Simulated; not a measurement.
System: CsCl-type KCl, space group Pm-3m, 2 atoms in the cell, relaxed with r2SCAN; cubic a = 3.771 Å. Starting point: PBE, built-in PAW set, no spin polarisation, no spin-orbit coupling, 4×4×4 k mesh, 420 eV cutoff, fixed occupations. Many-body step: G0W0 with empty bands 397, screening cutoff 220 eV and frequency treatment contour deformation.

In PBE the smallest gap over these k points is 5.03 eV, with direct gaps of 5.24 eV at Γ, 6.21 eV at M and 8.17 eV at X.

> What does G0W0 give?

Over the k points that were corrected, the smallest gap goes from 5.03 eV in PBE (M to Γ) to 7.69 eV in G0W0 (M to Γ), a change of +2.66 eV (+53 %). Counted from the valence top, the lowest empty level moves by +2.66 eV at Γ, +3.02 eV at M and +2.84 eV at X; over the 6 points that were corrected the shifts run from +2.66 to +3.17 eV: a spread of 0.51 eV on a mean of 2.89 eV, so one scissor shift doesn't describe this level. At X two empty levels change order: the one that is lowest in PBE moves by +3.61 eV. The quasiparticle weight (renormalisation factor) lies between 0.80 and 0.86 for the top filled and first empty levels.

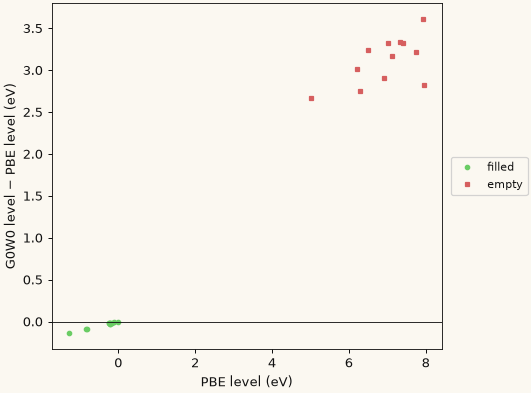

Change of each level from PBE to G0W0 against its PBE energy, both sets counted from their own valence top.

```
k point  PBE direct gap (eV)  G0W0 direct gap (eV)
      Γ                 5.24                  7.93
      M                 6.21                  9.23
      X                 8.17                 11.03
```

The k mesh is thin for GW. The usual form of KCl is rocksalt. Bands, cutoffs and mesh are finite, so these values aren't at the basis limit.

Time and hardware: the run behind this (2 atoms in its input) needed 3.1 min on 2 threads of Intel Xeon at 2.5 GHz (Skylake/Cascade Lake), with a peak memory of 0.7 GiB. Command: `dft run input.yaml --threads 2 --pin off --max-ram 2211MiB --backend cpu --events-out ev --progress --plain --runs-dir out`. The host was shared, so the time is rough. The program was a development build.
